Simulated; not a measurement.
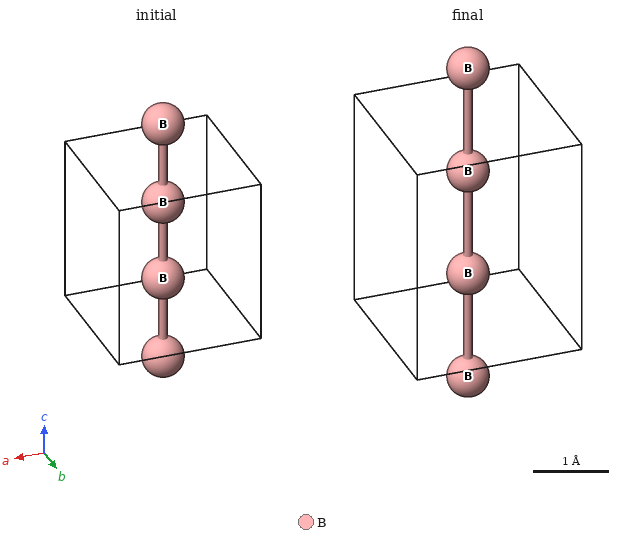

The structure of solid B (a generated structure, set up in P4/mmm) (coarse preliminary run) before (left) and after (right) a relaxation, at one scale.

A ball-and-stick model of the cell of the calculation, seen from a free direction.

All numbers below come from an electronic-structure code, DFT PBE, scalar-relativistic, plane waves, PAW.

Input
```yaml
crystal:
  lattice:
    - [2.04443205, 0.0, 0.0]
    - [0.0, 2.04443205, 0.0]
    - [0.0, 0.0, 2.37655456]
  atoms:
    - { symbol: B, position: [0.5, 0.5, 0.74632084] }
    - { symbol: B, position: [0.5, 0.5, 0.25367916] }
basis:
  ecutwfc: 420
kpoints:
  mp_grid: { grid: [8, 8, 8] }
hamiltonian:
  xc: pbe
scf:
  occupations: { method: gaussian, width: 0.1 }
  lower_state_search: "off"
output:
  forces: true
  stress: true
  eigenvalues: true
relax:
  adjacent_minimum: "off"
  f_tol: 0.04
  max_steps: 70
  cell: { stress_tol: 0.4 }
```

Launched with:
```bash
dft run input.yaml --threads 1 --pin off --max-ram 2560MiB --backend cpu --events-out ev --progress --plain --runs-dir out
```

> What changed between the two?

The largest moves relative to the cell, 0.012 Å, are those of B1 and B2. B1 goes along +c. The drawn cell changes as follows: a = b 2.044 → 2.370 Å (+15.9 %), c 2.377 → 3.164 Å (+33.1 %); the volume changes by +78.8 %. Near-neighbour distances that change, for instance: B1–B2 1.171 → 1.582 Å, B1–B2 (another image) 1.206 → 1.582 Å, B1–B1 2.044 → 2.370 Å. The space group stays P4/mmm (No. 123). After 9 accepted moves (11 points after the start) the energy has fallen by 4052 meV per atom. Largest force component: 4.5 eV/Å at the start, under 0.0001 eV/Å at the end. The pressure goes from 359.45 to 0.02 GPa. The SCF was repeated twice at an unchanged geometry on a basis and grid sized afresh for the cell, which shifted the energy by 68.6 meV per atom at most. The run took 6.8 s on 1 thread of Arm Neoverse V2, with other jobs on the host, peak memory 0.26 GiB.

Limits of the set-up: the k-point mesh may be coarse for a cell with partly filled bands.
